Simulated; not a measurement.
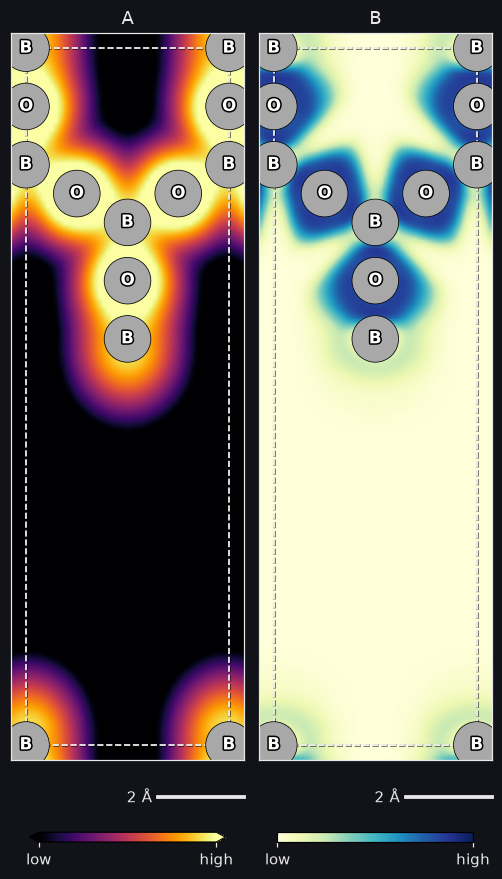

B₂O₃: 2 fields on the (010) plane of the conventional cell, with unlabelled colour scales. Grey discs cover the atomic cores.

Space group I4₁/amd; a structure generated by program, which may or may not match a known phase.

Method: DFT PBE, scalar-relativistic, plane waves, PAW.

Match the panels to the quantities (electron localisation function and valence pseudo-density).

Answer. Panel A: valence pseudo-density. Panel B: electron localisation function. From the grid: B–O (1.36 Å): the density is about 2.1 e/Å³ at the midpoint; the ELF peaks at about 0.85 between the atoms: a shared but strongly polarised pair.

Time and hardware: the PBE single point behind this took 3.7 min (wall time) on one thread of Arm Neoverse V1. Shared host; development build.
